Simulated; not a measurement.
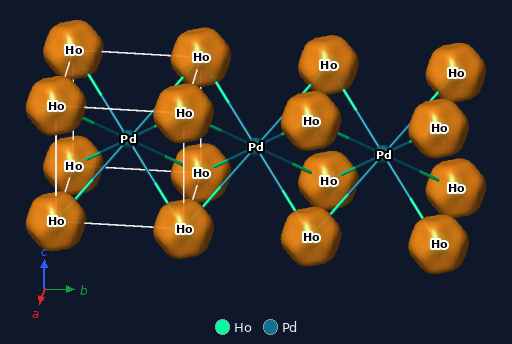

Figure 1: HoPd. Isosurface of the spin density (up minus down) at +0.2 e/Å³ (orange), seen at an oblique angle. Sticks mark near contacts.

Space group Pm-3m; started from the CsCl prototype; changed on purpose from its base cell (volume × 1.040); computed pressure about −3 GPa in this cell; the SCF solution may not be the lowest one; Hubbard U of 6 eV on Ho f only; the program warned that the occupations lower the symmetry; spin-polarised.

Computed with DFT PBE+U, scalar-relativistic, plane waves, PAW.

Which atoms carry the moments, and with what signs?

Answer. The largest spin moments sit on Ho: +4.1 μB in one cell of 2 atoms: parallel main moments, as the calculation's own cell holds one site of this kind. The cell of the calculation (2 atoms) carries 4.2 μB of net spin moment.

Run time: the PBE+U single point behind this (2 atoms in its input) needed 13 s of wall time on 2 threads of Arm Neoverse V2, with a peak memory of 0.46 GiB. The host was shared with other jobs. The program was a development build.
